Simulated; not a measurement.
Band-structure calculation, with input and output: GaN (part 2 of 2)

Continued. System: GaN (R-3m, 2 atoms in the cell). Method: DFT, HSE06, plane waves, PAW, no spin polarisation; cutoff 420 eV, 8×8×8 k-mesh, Fermi–Dirac smearing of 0.02 eV. The structure was built on a prototype by a generator. The geometry comes from this level: r2SCAN (a point of a series of strains). It belongs to a series of runs on one base structure; here: shear_111 strain +6.0%.

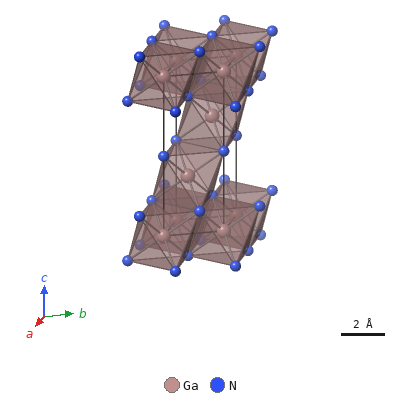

*The input geometry (polyhedral view of the cell 3 times as large as that of the calculation, set on its symmetry axes, seen slightly off an axis; polyhedra are completed across the faces of the cell).*

File bands.tsv:
```
# k_distance	band_0	band_1	band_2	band_3	band_4	band_5	band_6	band_7	band_8	band_9	band_10	band_11	band_12
# fermi_ev = 12.370114
# lock_threshold_ev = 1e-6
# [0, 0, 0] at k_distance = 0.000000
# [0.5, 0, 0.5] at k_distance = 1.462468
# [0.625, 0.25, 0.625] at k_distance = 1.969624
# [0.375, 0.375, 0.75] at k_distance = 2.882032
# [0.5, 0.5, 0.5] at k_distance = 3.794439
# [0.5, 0.25, 0.75] at k_distance = 4.847996
# [0.210938, 0.210938, 0.346354] at k_distance = 5.832933
# [0, 0.5, 0.5] at k_distance = 6.938871
# levels_relative_to = fermi_ev
# free_energy_ev = -4167.337738
# largest_residual_norms_ev = 5.998e-4 4.452e-4 5.551e-4 7.454e-4 8.948e-4 4.263e-4 4.829e-4 1.346e-4 2.631e-4 5.210e-4 3.419e-4 5.086e-4 9.087e-4
0.000000	-19.225839	-17.301450	-17.301450	-17.288070	-17.227152	-17.227152	-1.769284	-1.019198	-1.019198	1.956669	13.909176	15.503928	15.503928
1.462468	-18.547926	-17.423959	-17.162380	-17.061985	-17.042305	-13.600385	-8.108738	-4.228401	-3.522296	0.618541	8.105027	12.372116	15.197341
1.969624	-18.301191	-17.366306	-17.254435	-17.134042	-17.090318	-14.006071	-7.248293	-6.819166	-2.665505	3.595808	9.222252	11.733011	13.264794
2.882032	-18.301191	-17.366306	-17.254435	-17.134042	-17.090318	-14.006071	-7.248293	-6.819166	-2.665505	3.595808	9.222252	11.733011	13.264794
3.794439	-17.434069	-17.434069	-17.378784	-17.116671	-17.116671	-16.392445	-9.936193	-0.749462	-0.749462	5.579388	9.843861	10.296110	10.296110
4.847996	-18.271515	-17.303324	-17.281819	-17.246482	-17.051069	-13.793086	-6.390318	-6.269511	-5.386780	5.280979	9.847996	10.628985	11.392453
5.832933	-18.002690	-17.360333	-17.334533	-17.298136	-17.202541	-16.970059	-6.374482	-2.616347	-0.618925	6.199340	9.425462	10.774571	11.667944
6.938871	-18.547926	-17.423959	-17.162380	-17.061985	-17.042305	-13.600385	-8.108738	-4.228401	-3.522296	0.618541	8.105027	12.372116	15.197341
```

File rho_z.tsv:
```
# z_ang	rho[e/angstrom^3]
# format = dft-planar-average/11
# lattice	0.084059474	2.192574712	2.192574712
# lattice	2.192574712	0.084059474	2.192574712
# lattice	2.192574712	2.192574712	0.084059474
# sites	2
# site	31	0.000000000	0.000000000	0.000000000
# site	7	2.234604449	2.234604449	2.234604449
0.000000	2.204056e0
0.129246	2.005856e0
0.258492	1.537069e0
0.387739	1.049462e0
0.516985	7.107391e-1
0.646231	5.424376e-1
0.775477	4.930534e-1
0.904723	5.105487e-1
1.033969	5.614745e-1
1.163216	6.221407e-1
1.292462	6.734674e-1
1.421708	7.050569e-1
1.550954	7.153410e-1
1.680200	7.050569e-1
1.809446	6.734674e-1
1.938693	6.221407e-1
2.067939	5.614745e-1
2.197185	5.105487e-1
2.326431	4.930534e-1
2.455677	5.424376e-1
2.584923	7.107391e-1
2.714170	1.049462e0
2.843416	1.537069e0
2.972662	2.005856e0
```

File v_z.tsv:
```
# z_ang	v_es[eV]	v_tot[eV]
# format = dft-planar-average/11
# xc	hse06
# density_cutoff_ev	1680
# datasets	Ga=:simpson_from_first_knot:soft:fock:shift=0	N=:simpson_from_first_knot:soft:fock:shift=0
# lattice	0.084059474	2.192574712	2.192574712
# lattice	2.192574712	0.084059474	2.192574712
# lattice	2.192574712	2.192574712	0.084059474
# sites	2
# site	31	0.000000000	0.000000000	0.000000000
# site	7	2.234604449	2.234604449	2.234604449
0.000000	5.163756e0	-4.556129e0
0.129246	5.241498e0	-4.474814e0
0.258492	5.476270e0	-4.229921e0
0.387739	5.859143e0	-3.831420e0
0.516985	6.383050e0	-3.291437e0
0.646231	6.877975e0	-2.793930e0
0.775477	7.114272e0	-2.586412e0
0.904723	7.058605e0	-2.711397e0
1.033969	6.764063e0	-3.104121e0
1.163216	6.270897e0	-3.697706e0
1.292462	5.666425e0	-4.387477e0
1.421708	5.164491e0	-4.952526e0
1.550954	4.975682e0	-5.166343e0
1.680200	5.164491e0	-4.952526e0
1.809446	5.666425e0	-4.387477e0
1.938693	6.270897e0	-3.697706e0
2.067939	6.764063e0	-3.104121e0
2.197185	7.058605e0	-2.711397e0
2.326431	7.114272e0	-2.586412e0
2.455677	6.877975e0	-2.793930e0
2.584923	6.383050e0	-3.291437e0
2.714170	5.859143e0	-3.831420e0
2.843416	5.476270e0	-4.229921e0
2.972662	5.241498e0	-4.474814e0
```

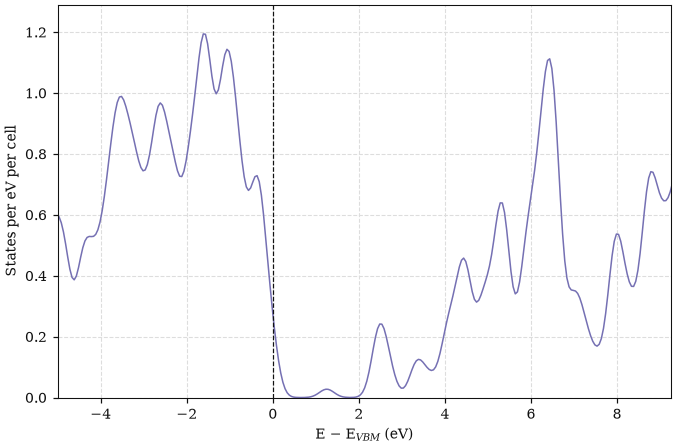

*Density of states (the curve is built from the levels of the k mesh with Gaussians 0.4 eV wide, which also blur the band edges), with energies from the valence-band top.*

There is a gap of 1.25 eV on the k-point mesh. Small ripples come from the finite k-point mesh.

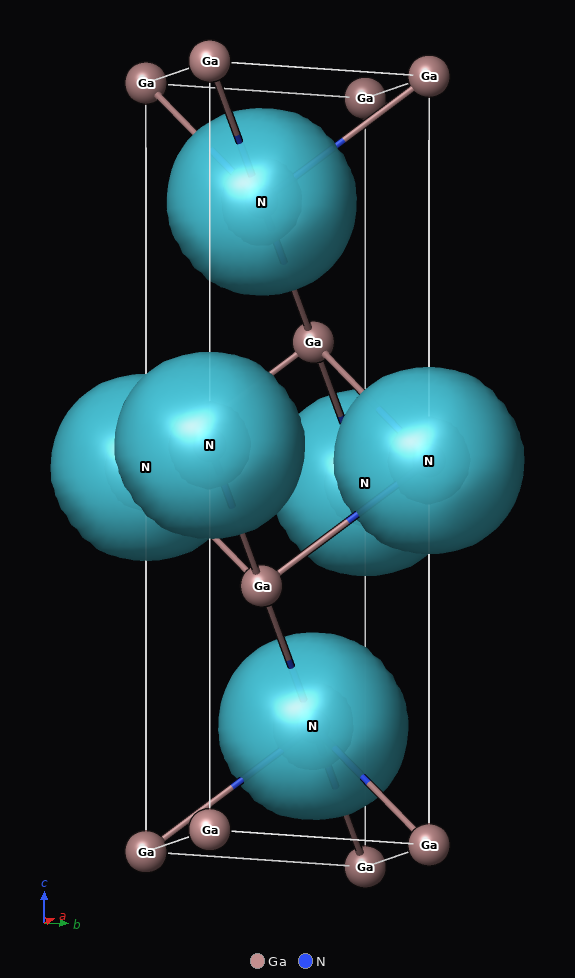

*Isosurface of the electron localisation function at 0.65 (cyan), seen at an oblique angle. Only the valence region is drawn (cores and ρ < 0.01 e/Å³ removed). Sticks mark near contacts. The outline is the cell set on symmetry axes.*

Along the contacts the grid gives the following. Ga–N (2.15 Å): the ELF is about 0.35 at the midpoint. The fields are those of the smooth PAW valence density.

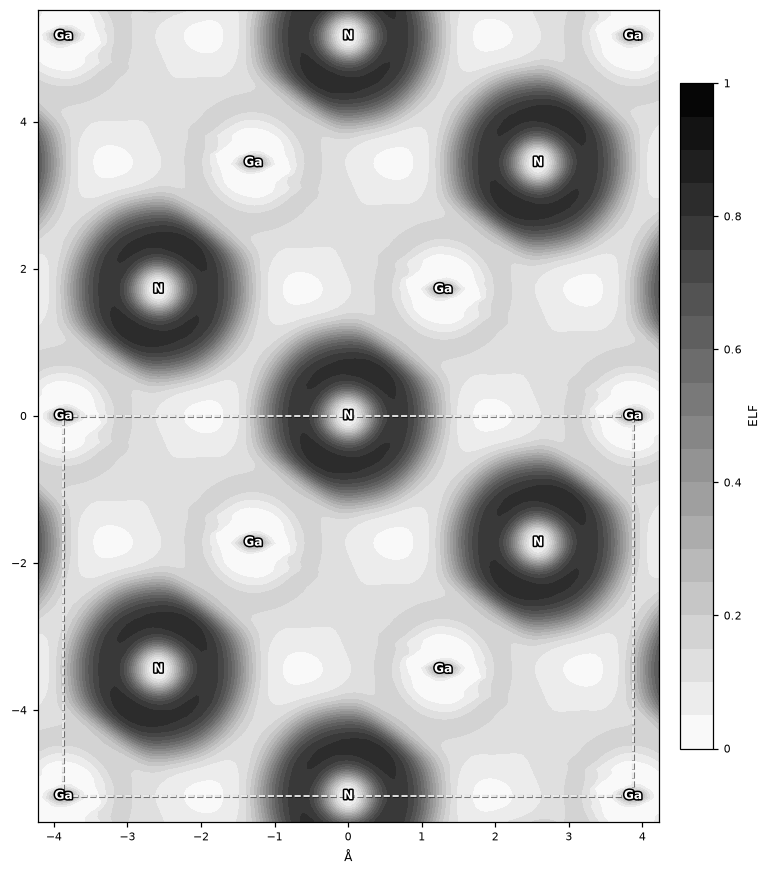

*ELF on the (110) plane of the conventional cell.*

Atoms in the plane: Ga and N. Ga–N (2.15 Å): the ELF is about 0.35 at the midpoint.

This output came from the following input.

The input:
```yaml
crystal:
  lattice:
    - [0.0840594742, 2.1925747121, 2.1925747121]
    - [2.1925747121, 0.0840594742, 2.1925747121]
    - [2.1925747121, 2.1925747121, 0.0840594742]
  atoms:
    - { symbol: Ga, position: [0.0, 0.0, 0.0] }
    - { symbol: "N", position: [0.5, 0.5, 0.5] }
kpoints:
  mp_grid: { grid: [8, 8, 8] }
  band_path:
    path:
      - [0.0, 0.0, 0.0]
      - [0.5, 0.0, 0.5]
      - [0.625, 0.25, 0.625]
      - [0.375, 0.375, 0.75]
      - [0.5, 0.5, 0.5]
      - [0.5, 0.25, 0.75]
      - [0.210938, 0.210938, 0.346354]
      - [0.0, 0.5, 0.5]
    npoints: 1
hamiltonian:
  xc: hse06
scf:
  occupations: { method: fermi_dirac, width: 0.02 }
  n_extra_bands: 4
output:
  forces: true
  stress: true
  eigenvalues: true
  write_density: true
  write_potential: true
  elf: true
  volumetric_format: npy
```

Command:
```bash
dft run input.yaml --threads 4 --pin off --max-ram 3686MiB --backend cpu --events-out ev --progress --plain --runs-dir out
```

Results in brief:

```tsv
quantity	value
outcome	converged
space group (tolerance 0.01 Å)	R-3m (166)
electrons treated	18
free energy	−4167.3377 eV
Fermi energy	12.370 eV
gap on the k-point mesh	1.25 eV
pressure	−13.69 GPa
largest force (length of the vector)	under 0.001 eV/Å
hardware	4 threads of Intel Xeon (Granite Rapids), 64 GiB of memory available, shared host
wall time	20 s (CPU time 70 s)
peak memory	1.5 GiB
```

Remarks:

The program warns: the exchange loop's threshold is looser than advised for the stress; the SCF threshold is looser than advised for the printed stress. The cell is under a tension of 13.7 GPa at this level, so it is not at its volume of zero pressure.
